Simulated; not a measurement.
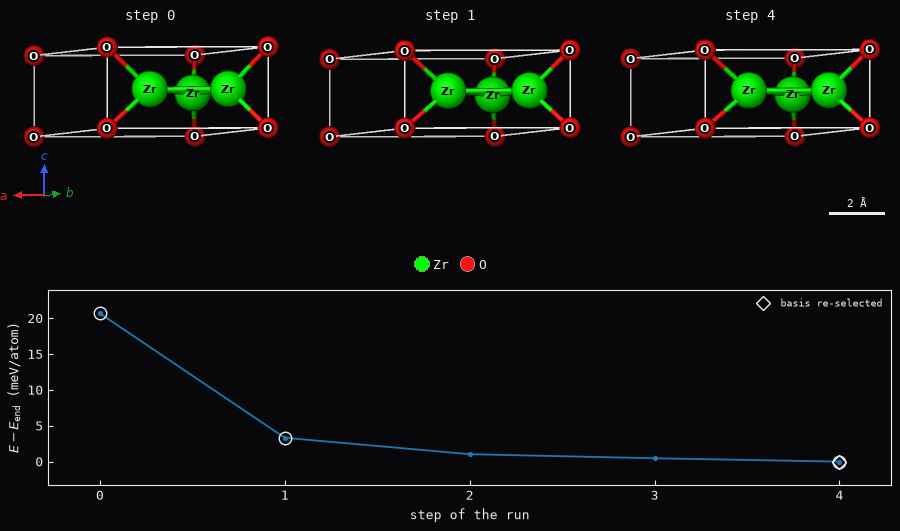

Frames of a relaxation of a crystal of Zr₃O (a generated structure, set up in P-6m2) (coarse preliminary run), marked on the history of the run. Style: ball-and-stick. Shown: the cell of the calculation, from a free direction.

Theory: DFT PBE, scalar-relativistic, plane waves, PAW. Settings: plane-wave cutoff 420 eV; k-point mesh 3 × 3 × 6; occupations gaussian; smearing width 0.1 eV; no spin polarisation; cell and atoms relaxed; force threshold 0.04 eV/Å; at most 70 steps.

Q: What happens along the run?

A: The largest moves relative to the cell, 0.006 Å, are those of Zr atoms. O stays in place. The drawn cell changes as follows: a = b 5.940 → 6.075 Å (+2.3 %), c 2.998 → 2.887 Å (−3.7 %); the volume changes by +0.7 %. Among the contacts that change: Zr–Zr 2.998 → 2.887 Å, Zr–Zr 3.039 → 3.118 Å, Zr–Zr 2.901 → 2.957 Å. Bond angles that change, for instance: Zr–O–Zr 81.0° → 77.4°, Zr–O–Zr 82.4° → 85.0°. The space group stays P-6m2 (No. 187). Over 3 accepted moves (4 points after the start) the energy falls by 20.7 meV per atom. The largest force component goes from 0.11 to 0.027 eV/Å. Pressure: −0.16 GPa at the start and −0.03 GPa at the end. The SCF was repeated once at an unchanged geometry on a basis and grid sized afresh for the cell, which shifted the energy by 0.5 meV per atom at most. The run took 16 s on 1 thread of Arm Neoverse V2, on a shared host, peak memory 0.32 GiB. Energy changes below include the shifts from bases selected anew. From step 0 to 1: volume +1.1 %, energy −17.3 meV per atom. From step 1 to 4: volume −0.3 %, energy −3.3 meV per atom.

| step | E − E(0), meV/atom | largest force component, eV/Å | pressure, GPa | volume, Å³/atom | note |
| --- | --- | --- | --- | --- | --- |
| 0 | 0.00 | 0.1129 | -0.16 | 22.903 |  |
| 1 | -17.34 | 0.3481 | 0.10 | 23.146 |  |
| 2 | -19.63 | 0.1248 | 0.74 | 22.824 |  |
| 3 | -20.19 | 0.0274 | -0.06 | 23.065 |  |
| 4 | -20.66 | 0.0272 | -0.03 | 23.065 | same geometry, new basis |
